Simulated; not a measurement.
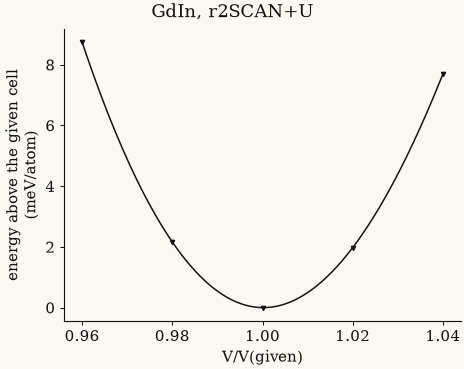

Energy above the given cell against V/V(given) for GdIn, space group Pm-3m (No. 221) (cell built by us, not taken from a database).

V(given) is 27.47 Å³/atom.

The energy above the given cell is 8.74 meV/atom at V/V(given) 0.96 and 7.70 meV/atom at 1.04; the lowest computed point is at V/V(given) 1.00 (0.00 meV/atom), and no other minimum shows among the points. The bulk modulus is 59.7 GPa. The bulk modulus pressure slope is 3.13. The gap on the k mesh is 0 eV.

How it was computed, with an electronic-structure code: plane-wave density functional theory, PAW datasets, Gaussian smearing 0.05 eV: equation of state, the given zero-pressure cell scaled in volume with shape and atoms relaxed (as far as symmetry leaves them free). Level: r2SCAN+U, collinear spin. Hubbard U_eff: Gd 4 eV. The state reached is ferromagnetic.

- exact exchange fraction: 0
- fraction rule: fixed
- exchange screening: 0 1/Å
- wave cutoff: 500 eV
- k mesh: 8×8×8

Cell as given: a = 3.802 Å, b = 3.802 Å, c = 3.802 Å, α = 90.00°, β = 90.00°, γ = 90.00°; 2 atoms.

Keep in mind: filled bands differ between k-points; no spin-orbit coupling, which matters for these elements; not tested for a lower state; state of the open shells carried from another run.

Time and hardware: 5 of the runs behind this (r2SCAN+U single point; inputs of 2 atoms) took 13 to 18 s of wall time each (median 15 s), on 4 threads of Intel Xeon Platinum 8259CL (Skylake/Cascade Lake). Launch command: `dft run input.yaml --threads 4 --pin off --max-ram 6144MiB --backend cpu --events-out ev --progress --plain --runs-dir out`. The hosts were shared, and the program was a development build.
